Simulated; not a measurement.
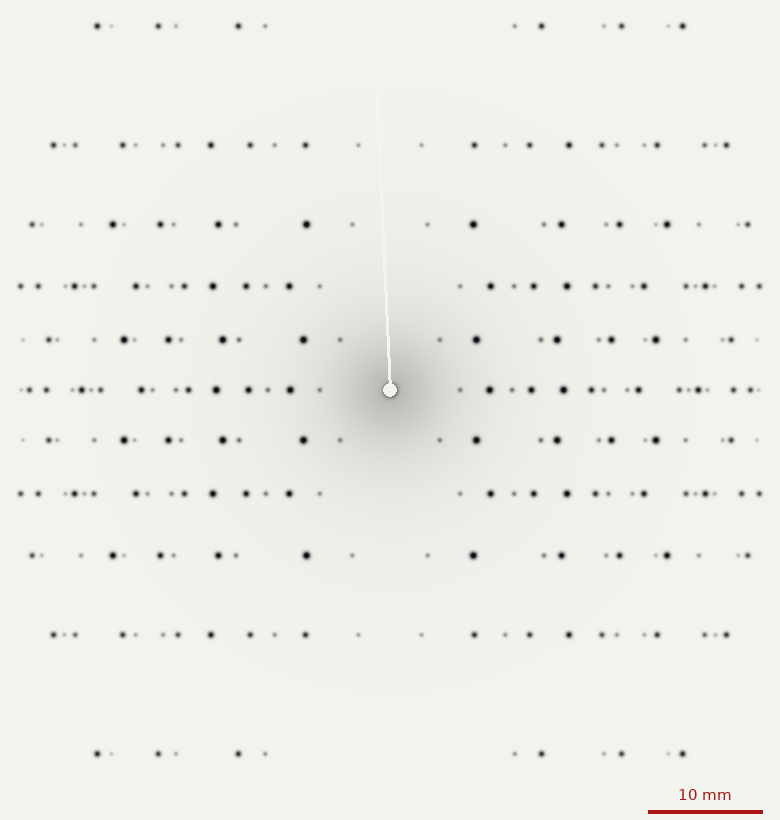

Simulated X-ray rotation photograph: Mo Kα radiation (λ = 0.7107 Å), cylindrical film of radius 30.0 mm unrolled, rotation axis vertical and normal to the beam, kinematic intensities without Lorentz or polarisation factors, the film spanning ±63° about the beam; spots down to d = 0.67 Å.

> Measure the layer lines and find the identity period along the axis.

The first layer line lies 4.4 mm from the equator, so tan ν = 0.148, sin ν = 0.146 and the period is λ/sin ν = 4.86 Å. Further lines follow at 9.2, 14.7, 21.7, 32.2 mm.

The crystal is TmPd, space group Pm-3m (No. 221), a = 3.435 Å. Structure: the input geometry of an electronic-structure calculation (not necessarily at equilibrium).

> About which axis was it rotated?

About [110] (or an equivalent direction), whose length in the conventional cell is 4.858 Å.

The calculation behind this (2 atoms in its input, 2 SCF iterations) needed 8.1 s of wall time on 4 threads (processor not recorded). The program was a development build.
